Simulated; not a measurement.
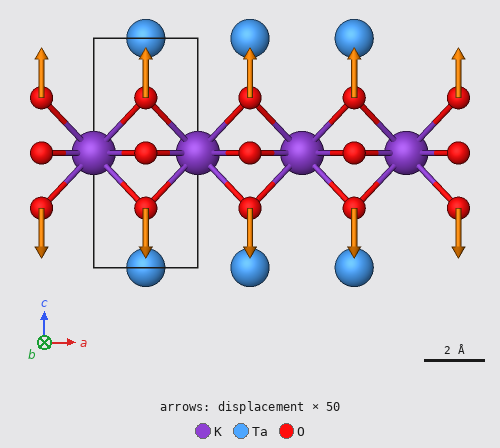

A relaxation of crystalline KTaO₃ (a generated structure, set up in P4/mmm) (coarse preliminary run). The starting structure is drawn; orange arrows show the displacements (the part carried along by the change of the cell is left out), magnified 50 times.

The picture is a ball-and-stick view of the cell of the calculation, repeated 3 × 1 × 1 with one cell outlined, seen along the b axis.

All numbers below come from DFT PBE, scalar-relativistic, plane waves, PAW. Set-up: plane-wave cutoff 420 eV; k-point mesh 6 × 6 × 2; occupations gaussian; smearing width 0.1 eV; no spin polarisation; cell and atoms relaxed; force threshold 0.04 eV/Å; at most 70 steps.

Q: Atoms of which element are displaced furthest, and by how much?

A: Oxygen: up to 0.034 Å, against 0.000 Å for tantalum.

Q: What happened in the run?

A: The energy falls by 165 meV per atom in 4 accepted moves (5 points after the start). The largest force component goes from 3 to 0.0029 eV/Å. Pressure: −11.11 GPa at the start and −0.15 GPa at the end. The SCF was repeated once at an unchanged geometry on a basis and grid sized afresh for the cell, which shifted the energy by 1.2 meV per atom at most. The largest moves relative to the cell, 0.034 Å, are those of O atoms. Ta and K stay in place. The drawn cell changes as follows: a = b 3.527 → 3.537 Å (+0.3 %), c 7.755 → 7.279 Å (−6.1 %); the volume changes by −5.6 %. Some distances before and after: O–Ta 2.009 → 1.851 Å, K–O 3.116 → 3.075 Å, K–K 3.527 → 3.537 Å, K–O 2.494 → 2.501 Å. Among the angles between lasting bonds that change: K–O–K 106.3° → 108.9°. The space group stays P4/mmm (No. 123).

Limits of the set-up: the k-point mesh may be coarse for a cell with partly filled bands.

Time and hardware: the PBE cell relaxation behind this (5 atoms in its input) took 37 s on one thread of Intel Xeon at 2.5 GHz (Skylake/Cascade Lake), with a peak memory of 0.4 GiB. The command was `dft run input.yaml --threads 1 --pin off --max-ram 2560MiB --backend cpu --events-out ev --progress --plain --runs-dir out`. The host was shared with other jobs. The program was a development build.
